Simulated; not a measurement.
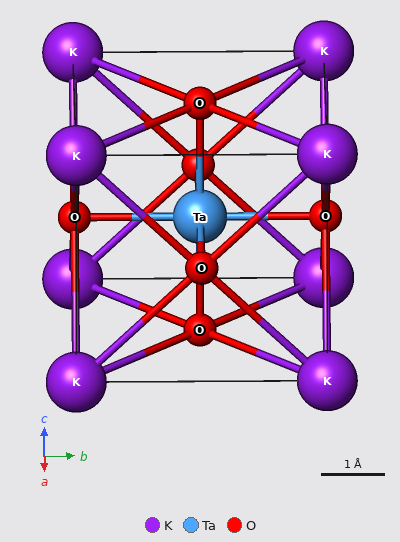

*The input geometry (ball-and-stick view of the cell of the calculation, seen at an oblique angle). An atom can appear more than once, as a periodic image.*

KTaO3: band-structure calculation

- system: KTaO3 (P4/mmm, 5 atoms in the cell)
- method: DFT, r2SCAN with spin-orbit coupling, plane waves, PAW

The structure was built on a prototype by a generator; it need not be a known phase. The geometry comes from this level: r2SCAN (a point of a series of strains). It belongs to a series of runs on one base structure; here: uniaxial_z strain -1.0%.

**The program's output**
```
scf.n_extra_bands = 10 over 40 filled bands (N_el = 40.0): the run solves 50 bands
Engine: dft, x86_64-unknown-linux-gnu
Pseudopotentials: kind: paw_fr
Pseudopotential: K, paw_fr, valence charge 9, recommended cutoff 500 eV (meta_gga), K.paw#standard-fr
Pseudopotential: Ta, paw_fr, valence charge 13, recommended cutoff 500 eV (meta_gga), Ta.paw#standard-fr
Pseudopotential: O, paw_fr, valence charge 6, recommended cutoff 500 eV (meta_gga), O.paw#standard-fr
Functional definition: r2SCAN
  parameter k0 = 0.174
  parameter k1 = 0.065
  parameter a1 = 4.9479
  exchange = r2scan_x(k0 = k0, k1 = k1, a1 = a1)
  correlation = r2scan_c
non-collinear run that drives no moment, with spin-orbit: no starting moment large enough to seed its density (crystal.atoms[].spin), no starting occupations that ask for one, no magnetisation constraint and no magnetic field, so the semilocal B_xc is pinned to zero
Crystal: 5 atoms, lattice volume = 62.892 Å³
Basis set: ecut = 500 eV, 1575 PW (Γ), exchange–correlation on 120×120×120 points (64 copies of the dense FFT grid, shifted against one another)
Bands: 50, of which v1, the nominal top of the filled ones, is band 40 counted from 1 (39 counted from 0)
Symmetry: 16 space group operations + 16 with time reversal
Magnetic group: BNS 123.340 (UNI 1000), of the structure as read, at distance tolerance 4.0e-5 Å
k-points: 40 of 216
Projection manifold: j_resolved (fully-relativistic pseudo-atomic orbitals)
Non-local potential: K, projectors of the file, l = 0: 3, l = 1: 4, l = 2: 4
Non-local potential: Ta, projectors of the file, l = 0: 3, l = 1: 4, l = 2: 4, l = 3: 2
Non-local potential: O, projectors of the file, l = 0: 2, l = 1: 4, l = 2: 2
PAW form: soft (Blöchl's): semilocal exchange-correlation on the pseudo side does not see the compensation charge
PAW frozen core: K, regenerated for the run's functional (the file was generated under x = pbe(κ = 0.804, μ = 0.2195149727645171), c = pbe(β = 0.06672455060314922))
PAW frozen core: Ta, regenerated for the run's functional (the file was generated under x = pbe(κ = 0.804, μ = 0.2195149727645171), c = pbe(β = 0.06672455060314922))
PAW frozen core: O, regenerated for the run's functional (the file was generated under x = pbe(κ = 0.804, μ = 0.2195149727645171), c = pbe(β = 0.06672455060314922))
PAW one-centre angular grid: K, 302 points (default); XC on 224 Gauss nodes
PAW one-centre angular grid: Ta, 590 points (default); XC on 160 Gauss nodes
PAW one-centre angular grid: O, 302 points (default); XC on 160 Gauss nodes
Initial density: superposition of atomic densities (chi_scale 0.1, normalization cell, long waves kept (reshape's long-wave potential 0.00 eV rms))
Initial wavefunctions: pseudopotential atomic-orbital guess
Functional: x = r2scan, c = r2scan; τ floored in thin density (d = 2e-4 eV/Å³)
SCF iter   1: F=—  HF=-13175.027836 eV  |F-HF|=—  |Δ(HF+E_count)|=         —  Δρ=6.04e-2  dr2=2.22e0  dr2_τ=9.56e-2  dr2_m=0.00e0 (ungated)  ethr=3.10e-3  |M|=0.00e0 ∫|m|=0.00e0 μB  |m|>n=0.0e0 m-floor=0.0e0 τ_xc=0.0e0  β_m=0.30  ⟨swp⟩=4.7  Hψ=4201  notcnv=0  defer=218
preconditioner: auto → Resta (q_TF=auto, 2.530 Å⁻¹)  ε∞=4.0  [insulator: Δε(μ)=3.100 eV  Ē_g=14.825 eV  n_scr=18 (ndim 8)  ℏωp=25.6 eV  f_vac=0.000  ε∞_Penn≈4.0]
spin=Noncollinear: Resta preconditioning applied to the charge; magnetization (m_x, m_y, m_z) channels mix plain (no charge-response kernel on spin).
SCF iter   2: F=—  HF=-13174.919879 eV  |F-HF|=—  |Δ(HF+E_count)|=   1.08e-1  Δρ=4.29e-2  dr2=9.95e-1  dr2_τ=1.71e-2  dr2_m=0.00e0 (ungated)  ethr=3.10e-3  |M|=0.00e0 ∫|m|=0.00e0 μB  |m|>n=0.0e0 m-floor=0.0e0 τ_xc=0.0e0  β_m=0.58  ⟨swp⟩=3.0  Hψ=1818  notcnv=0  defer=194
SCF iter   3: F=—  HF=-13174.868418 eV  |F-HF|=—  |Δ(HF+E_count)|=   5.15e-2  Δρ=1.05e-2  dr2=6.30e-2  dr2_τ=2.32e-3  dr2_m=0.00e0 (ungated)  ethr=2.49e-3  |M|=0.00e0 ∫|m|=0.00e0 μB  |m|>n=0.0e0 m-floor=0.0e0 τ_xc=0.0e0  β_m=0.62  ⟨swp⟩=2.2  Hψ=1693  notcnv=0  defer=210
SCF iter   4: F=—  HF=-13174.870954 eV  |F-HF|=—  |Δ(HF+E_count)|=   2.54e-3  Δρ=3.60e-3  dr2=5.17e-3  dr2_τ=2.06e-4  dr2_m=0.00e0 (ungated)  ethr=1.57e-4  |M|=0.00e0 ∫|m|=0.00e0 μB  |m|>n=0.0e0 m-floor=0.0e0 τ_xc=0.0e0  β_m=0.81  ⟨swp⟩=2.1  Hψ=1662  notcnv=0  defer=240
SCF iter   5: F=—  HF=-13174.872138 eV  |F-HF|=—  |Δ(HF+E_count)|=   1.18e-3  Δρ=8.95e-4  dr2=4.36e-4  dr2_τ=1.68e-5  dr2_m=0.00e0 (ungated)  ethr=1.29e-5  |M|=0.00e0 ∫|m|=0.00e0 μB  |m|>n=0.0e0 m-floor=0.0e0 τ_xc=0.0e0  β_m=0.90  ⟨swp⟩=3.0  Hψ=1810  notcnv=0  defer=240
SCF iter   6: F=—  HF=-13174.872022 eV  |F-HF|=—  |Δ(HF+E_count)|=   1.15e-4  Δρ=1.78e-4  dr2=1.80e-5  dr2_τ=1.12e-6  dr2_m=0.00e0 (ungated)  ethr=1.09e-6  |M|=0.00e0 ∫|m|=0.00e0 μB  |m|>n=0.0e0 m-floor=0.0e0 τ_xc=0.0e0  β_m=0.89  ⟨swp⟩=2.0  Hψ=1582  notcnv=0  defer=240
SCF iter   7: F=—  HF=-13174.872089 eV  |F-HF|=—  |Δ(HF+E_count)|=   6.63e-5  Δρ=1.01e-4  dr2=5.55e-6  dr2_τ=1.75e-7  dr2_m=0.00e0 (ungated)  ethr=4.49e-8  |M|=0.00e0 ∫|m|=0.00e0 μB  |m|>n=0.0e0 m-floor=0.0e0 τ_xc=0.0e0  β_m=0.75  ⟨swp⟩=2.0  Hψ=1582  notcnv=0  defer=192
SCF iter   8: F=—  HF=-13174.872088 eV  |F-HF|=—  |Δ(HF+E_count)|=   1.02e-6  Δρ=2.42e-5  dr2=3.26e-7  dr2_τ=8.17e-9  dr2_m=0.00e0 (ungated)  ethr=1.39e-8  |M|=0.00e0 ∫|m|=0.00e0 μB  |m|>n=0.0e0 m-floor=0.0e0 τ_xc=0.0e0  β_m=0.85  ⟨swp⟩=2.0  Hψ=1472  notcnv=0  defer=192
SCF iter   9: F=-13174.872088 eV  HF=-13174.872088 eV  |F-HF|=5.11e-9  |Δ(HF+E_count)|=   4.50e-8  Δρ=3.67e-6  dr2=8.86e-9  dr2_τ=3.99e-10  dr2_m=0.00e0 (ungated)  ethr=2.50e-10  |M|=0.00e0 ∫|m|=0.00e0 μB  |m|>n=0.0e0 m-floor=0.0e0 τ_xc=0.0e0  ⟨swp⟩=19.5  Hψ=8315  notcnv=0
SCF 1 converged in 9 iterations: F = -13174.872088 eV  dr2 = 8.86e-9
  greatest PAW one-centre occupation: 0.998 electrons in one spin orbital (limit 2), on the Ta atom at site 1 (counted from 0), in its partial waves of l = 0
NSCF: frozen V_eff on 4 k-points
SCF converged after 9 iterations
Magnetization: |M| = 0.0000 μB,  M = (+0.0000, +0.0000, +0.0000) μB
Absolute magnetization: 0.0000 μB (∫|m|)
  site 0: m = (+0.0000, +0.0000, +0.0000) μB, |m| = 0.0000 μB  (R = 1.16 Å)
  site 1: m = (+0.0000, +0.0000, +0.0000) μB, |m| = 0.0000 μB  (R = 0.81 Å)
  site 2: m = (+0.0000, +0.0000, +0.0000) μB, |m| = 0.0000 μB  (R = 0.81 Å)
  site 3: m = (+0.0000, +0.0000, +0.0000) μB, |m| = 0.0000 μB  (R = 0.82 Å)
  site 4: m = (+0.0000, +0.0000, +0.0000) μB, |m| = 0.0000 μB  (R = 0.82 Å)
Free energy (F): -13174.872088 eV
Harris-Foulkes:  -13174.872088 eV  (|F-HF|=5.11e-9)
Internal energy: -13174.872088 eV  (E = F + TS)
E sigma→0 (E₀):  -13174.872088 eV
Fermi energy:    8.530497 eV
--- Per-component energies (eV) ---
  E_band       = -286.418705
  E_kinetic    = 1150.627639
  E_local      = -2212.152328  (includes V_loc(G=0)·N_el)
  E_nonlocal   = 165.366365
  E_hartree    = 775.209075
  E_xc         = -559.957916
  E_vxc        = -726.700870  (∫ρ·V_xc dr)
  E_paw        = -9663.461087  (= ΣΔE_a)
  E_vpaw       = -256.229768  (= ΣTr[D̂ρ^β])
  E_aug_tail   = 0.003228  (compensation charges beyond the density's cutoff)
  E_vtau       = 42.248764  (kinetic-family band-sum trace: ∫τ·v_τ [+ j·A + Jᵃ·Aᵃ] dr)
  E_ewald      = -2829.432362
  E_core_change = -1.074702  (= ΣΔE_core)
  E_smearing   = -0.000000  (= −TS)
  E_closure    = 0.000000  (closes the sum)
  Σ components = -13174.872088   (vs F -13174.872088, Δ=0.00e0)
--- Forces (eV/Å), atoms counted from 1 ---
  atom   1  K      0.00000000     0.00000000     0.00000000
  atom   2  Ta    -0.00000000    -0.00000000     0.00000000
  atom   3  O      0.00000000     0.00000000     0.00000000
  atom   4  O     -0.00000000     0.00000000     0.00000000
  atom   5  O      0.00000000     0.00000000     0.00000000
  max |Σ_I F_I| component: 7.26e-29 eV/Å
--- Stress (GPa, compression-positive) ---
        0.648138       0.000000       0.000000
        0.000000       0.648138       0.000000
        0.000000       0.000000       4.642483
  P = ⅓ Tr σ = 1.9796 GPa (19.796 kbar)
--- Band table (eV; the first three rows and the last of 40) ---
  k-point 0: bands = ["-60.6038", "-60.6038", "-32.7998", "-32.7998", "-24.1597", "-24.1597", "-24.1439", "-24.1439", "-19.8291", "-19.8291", "-10.0453", "-10.0453", "-9.4206", "-9.4206", "-9.3251", "-9.3251", "-2.7958", "-2.7958", "-2.5375", "-2.5375", "-2.5258", "-2.5258", "5.5003", "5.5003", "6.2498", "6.2498", "6.2907", "6.2907", "7.3903", "7.3903", "7.3995", "7.3995", "7.4579", "7.4579", "7.7778", "7.7778", "7.9443", "7.9443", "7.9505", "7.9505", "11.0221", "11.0221", "11.0323", "11.0323", "11.4616", "11.4616", "15.7761", "15.7761", "15.8701", "15.8701"]
  k-point 1: bands = ["-60.6037", "-60.6037", "-32.8030", "-32.8030", "-24.1891", "-24.1891", "-24.1424", "-24.1424", "-19.8212", "-19.8212", "-9.9391", "-9.9391", "-9.3192", "-9.3192", "-9.2729", "-9.2729", "-2.7775", "-2.7775", "-2.5270", "-2.5270", "-2.4998", "-2.4998", "5.1301", "5.1301", "5.9241", "5.9241", "6.1893", "6.1893", "6.9702", "6.9702", "7.0314", "7.0314", "7.2248", "7.2248", "7.3299", "7.3299", "7.7230", "7.7230", "7.8493", "7.8493", "11.1603", "11.1603", "11.8462", "11.8462", "12.1592", "12.1592", "15.7906", "15.7906", "16.3261", "16.3261"]
  k-point 2: bands = ["-60.6034", "-60.6034", "-32.8093", "-32.8093", "-24.2467", "-24.2467", "-24.1394", "-24.1394", "-19.8055", "-19.8055", "-9.8804", "-9.8804", "-9.3072", "-9.3072", "-8.7626", "-8.7626", "-2.7424", "-2.7424", "-2.5060", "-2.5060", "-2.4451", "-2.4451", "3.6263", "3.6263", "5.7436", "5.7436", "6.0124", "6.0124", "6.2706", "6.2706", "6.5094", "6.5094", "6.6162", "6.6162", "7.0914", "7.0914", "7.6264", "7.6264", "7.7704", "7.7704", "11.2666", "11.2666", "13.2709", "13.2709", "13.5598", "13.5598", "15.8189", "15.8189", "17.2392", "17.2392"]
  k-point 39: bands = ["-60.6023", "-60.6023", "-32.8335", "-32.8335", "-24.3133", "-24.3133", "-24.2834", "-24.2834", "-19.7697", "-19.7697", "-8.7113", "-8.7113", "-8.2159", "-8.2159", "-8.1911", "-8.1911", "-3.0423", "-3.0423", "-2.8066", "-2.8066", "-2.8031", "-2.8031", "2.8208", "2.8208", "3.0042", "3.0042", "3.0133", "3.0133", "4.5024", "4.5024", "4.5272", "4.5272", "4.6394", "4.6394", "8.5013", "8.5013", "8.5162", "8.5162", "8.5305", "8.5305", "15.3482", "15.3482", "15.4135", "15.4135", "15.8957", "15.8957", "18.0682", "18.0682", "18.2475", "18.2475"]
```

**File rho_z.tsv**
```
# z_ang	rho[e/angstrom^3]	m_x[e/angstrom^3]	m_y[e/angstrom^3]	m_z[e/angstrom^3]	m_norm[e/angstrom^3]
# format = dft-planar-average/11
# lattice	3.990131103	0.000000000	0.000000000
# lattice	0.000000000	3.990131103	0.000000000
# lattice	0.000000000	0.000000000	3.950229792
# sites	5
# site	19	0.000000000	0.000000000	0.000000000
# site	73	1.995065551	1.995065551	1.975114896
# site	8	1.995065551	1.995065551	0.000000000
# site	8	1.995065551	0.000000000	1.975114896
# site	8	0.000000000	1.995065551	1.975114896
0.000000	8.805628e-1	0.000000e0	0.000000e0	0.000000e0	0.000000e0
0.131674	8.432685e-1	0.000000e0	0.000000e0	0.000000e0	0.000000e0
0.263349	7.375491e-1	0.000000e0	0.000000e0	0.000000e0	0.000000e0
0.395023	5.873053e-1	0.000000e0	0.000000e0	0.000000e0	0.000000e0
0.526697	4.324518e-1	0.000000e0	0.000000e0	0.000000e0	0.000000e0
0.658372	3.079068e-1	0.000000e0	0.000000e0	0.000000e0	0.000000e0
0.790046	2.272970e-1	0.000000e0	0.000000e0	0.000000e0	0.000000e0
0.921720	1.921117e-1	0.000000e0	0.000000e0	0.000000e0	0.000000e0
1.053395	2.058035e-1	0.000000e0	0.000000e0	0.000000e0	0.000000e0
1.185069	2.804708e-1	0.000000e0	0.000000e0	0.000000e0	0.000000e0
1.316743	4.277971e-1	0.000000e0	0.000000e0	0.000000e0	0.000000e0
1.448418	6.505385e-1	0.000000e0	0.000000e0	0.000000e0	0.000000e0
1.580092	9.258314e-1	0.000000e0	0.000000e0	0.000000e0	0.000000e0
1.711766	1.190244e0	0.000000e0	0.000000e0	0.000000e0	0.000000e0
1.843441	1.373057e0	0.000000e0	0.000000e0	0.000000e0	0.000000e0
1.975115	1.436445e0	0.000000e0	0.000000e0	0.000000e0	0.000000e0
2.106789	1.373057e0	0.000000e0	0.000000e0	0.000000e0	0.000000e0
2.238464	1.190244e0	0.000000e0	0.000000e0	0.000000e0	0.000000e0
2.370138	9.258314e-1	0.000000e0	0.000000e0	0.000000e0	0.000000e0
2.501812	6.505385e-1	0.000000e0	0.000000e0	0.000000e0	0.000000e0
2.633487	4.277971e-1	0.000000e0	0.000000e0	0.000000e0	0.000000e0
2.765161	2.804708e-1	0.000000e0	0.000000e0	0.000000e0	0.000000e0
2.896835	2.058035e-1	0.000000e0	0.000000e0	0.000000e0	0.000000e0
3.028510	1.921117e-1	0.000000e0	0.000000e0	0.000000e0	0.000000e0
3.160184	2.272970e-1	0.000000e0	0.000000e0	0.000000e0	0.000000e0
3.291858	3.079068e-1	0.000000e0	0.000000e0	0.000000e0	0.000000e0
3.423532	4.324518e-1	0.000000e0	0.000000e0	0.000000e0	0.000000e0
3.555207	5.873053e-1	0.000000e0	0.000000e0	0.000000e0	0.000000e0
3.686881	7.375491e-1	0.000000e0	0.000000e0	0.000000e0	0.000000e0
3.818555	8.432685e-1	0.000000e0	0.000000e0	0.000000e0	0.000000e0
```

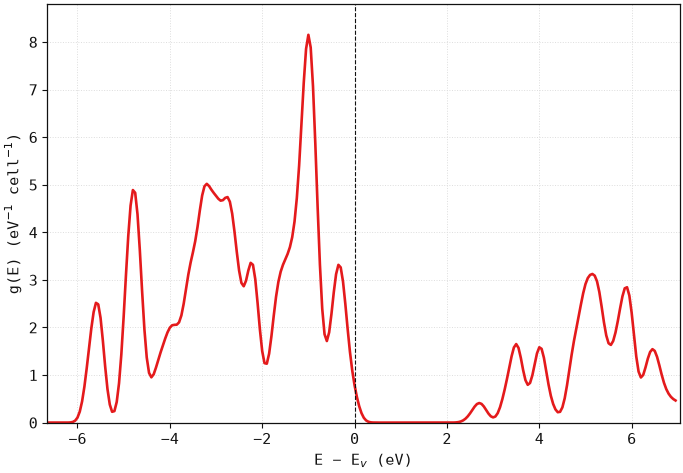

*Density of states (the curve is built from the levels of the k mesh with Gaussians 0.3 eV wide, which also blur the band edges), with energies from the valence-band top.*

There is a gap of 2.49 eV on the k-point mesh. Small ripples come from the finite k-point mesh.

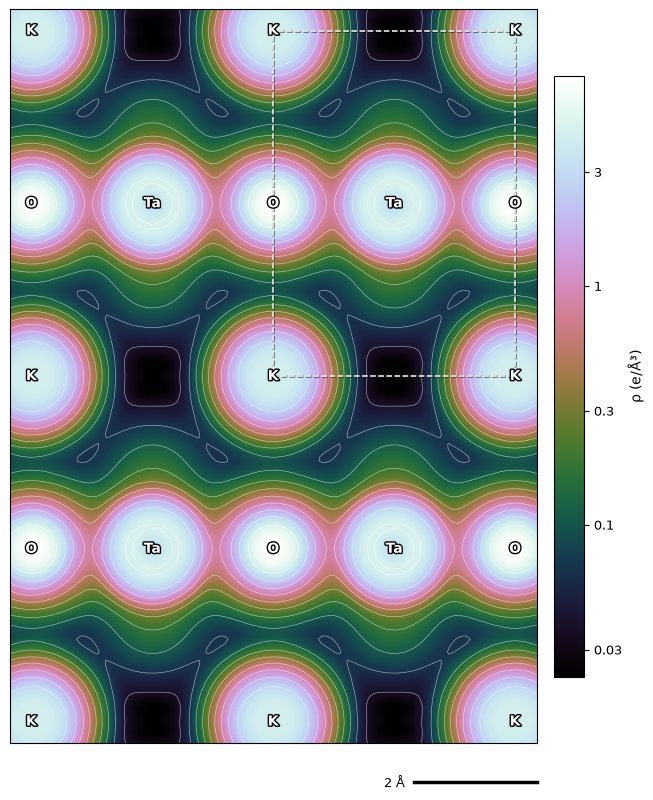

*Valence pseudo-density on the (11̄0) plane of the conventional cell.*

The section cuts through K, Ta and O sites. Ta–O (1.98 Å): ρ at the midpoint is about 0.91 e/Å³. K–O (2.82 Å): ρ is about 0.1 e/Å³ halfway. Away from the nuclei the density in this plane falls to 0.02 e/Å³ at its lowest. Core electrons are frozen (PAW), so the fields are smoothed inside the atomic spheres.

The run was set up as follows.

**The input**
```yaml
crystal:
  lattice:
    - [3.990131103, 0.0, 0.0]
    - [0.0, 3.990131103, 0.0]
    - [0.0, 0.0, 3.950229792]
  atoms:
    - { symbol: K, position: [0.0, 0.0, 0.0] }
    - { symbol: Ta, position: [0.5, 0.5, 0.5] }
    - { symbol: O, position: [0.5, 0.5, 0.0] }
    - { symbol: O, position: [0.5, 0.0, 0.5] }
    - { symbol: O, position: [0.0, 0.5, 0.5] }
kpoints:
  mp_grid: { grid: [6, 6, 6] }
  band_path:
    path: [[0.0, 0.0, 0.0], [0.0, 0.5, 0.0], [0.5, 0.5, 0.0], [0.5, 0.5, 0.5]]
    npoints: 1
hamiltonian:
  xc: r2scan
scf:
  occupations: { method: fixed }
  n_extra_bands: 10
magnetization:
  noncollinear: true
  spin_orbit: true
output:
  forces: true
  stress: true
  eigenvalues: true
  write_density: true
  write_potential: true
  elf: true
  volumetric_format: npy
```

**Summary**

```tsv
quantity	value
outcome	converged
space group (tolerance 0.01 Å)	P4/mmm (123)
electrons treated	40
free energy	−13174.8721 eV
Fermi energy	8.530 eV
gap on the k-point mesh	2.49 eV
net moment of the cell	0.00 μB
integrated absolute moment	0.00 μB
pressure	1.98 GPa
largest force (length of the vector)	under 0.001 eV/Å
hardware	1 × NVIDIA H100 80GB HBM3, 2 threads of AMD EPYC (Zen 3), 396 GiB of memory available, shared host
wall time	18 s (CPU time 29 s)
peak memory	1.3 GiB
```
